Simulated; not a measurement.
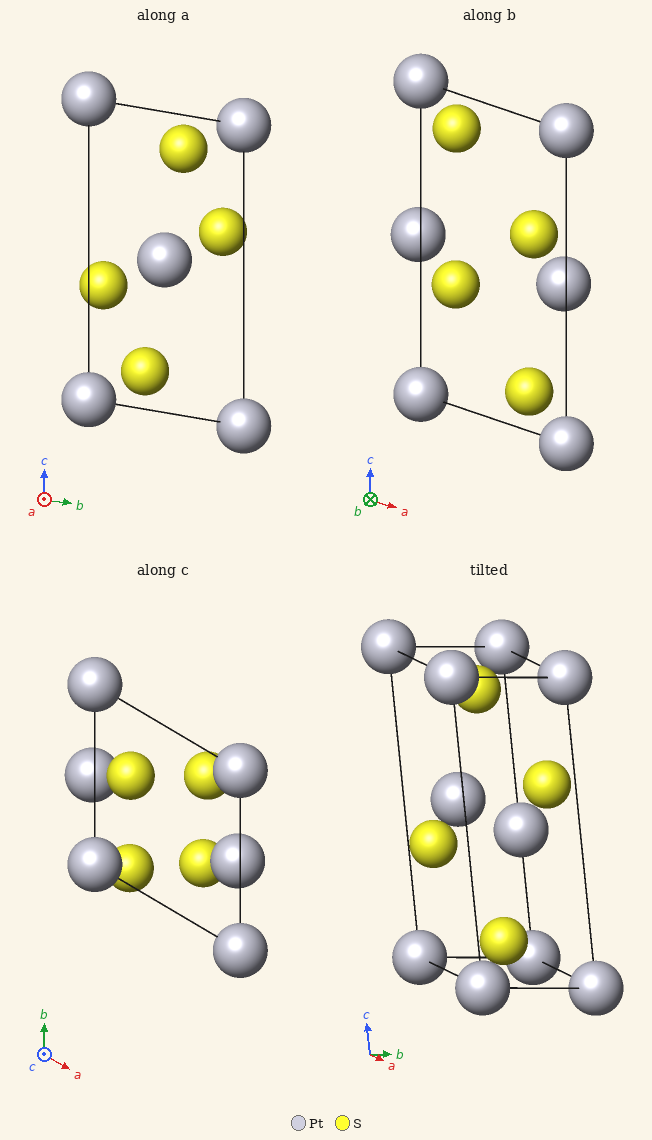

The figure gives a spheres-only picture of the atoms, viewed along the a axis, along the b axis, along the c axis and slightly off an axis. The unit cell is outlined; an atom on or near a face, edge or corner is repeated at each equivalent position.

Lattice parameters: a = 4.1208 Å, b = 4.2175 Å, c = 7.3354 Å, α = 90.276°, β = 106.161°, γ = 119.163°.

Give the structure in the form of a CIF in P1 with every atom of the cell, with free fractional coordinates to two decimals.

Answer.
```cif
data_structure
_symmetry_space_group_name_H-M 'P 1'
_symmetry_Int_Tables_number 1
_cell_length_a 4.1208
_cell_length_b 4.2175
_cell_length_c 7.3354
_cell_angle_alpha 90.276
_cell_angle_beta 106.161
_cell_angle_gamma 119.163
_cell_volume 105.42
loop_
_atom_site_label
_atom_site_type_symbol
_atom_site_fract_x
_atom_site_fract_y
_atom_site_fract_z
_atom_site_occupancy
Pt1 Pt 0.00 0.00 0.00 1
Pt2 Pt 0.98 0.49 0.51 1
S1 S 0.74 0.36 0.13 1
S2 S 0.78 0.87 0.63 1
S3 S 0.24 0.09 0.39 1
S4 S 0.25 0.61 0.89 1
```

Provenance: a structure type filled with these elements by a generator (whether the compound takes this form wasn't checked). Earlier steps of the study may have refined or changed the cell and positions. It was set up as input for a calculation with the program.

Run time: the PBE cell relaxation behind this (6 atoms in its input) was stopped at its time limit after 9.6 min of wall time on one thread of Arm Neoverse N1, with a peak memory of 0.55 GiB. Launch command: `dft run input.yaml --threads 1 --pin off --max-ram 2048MiB --backend cpu --events-out ev --progress --plain --runs-dir out`. The host was shared with other jobs. The program was a development build.
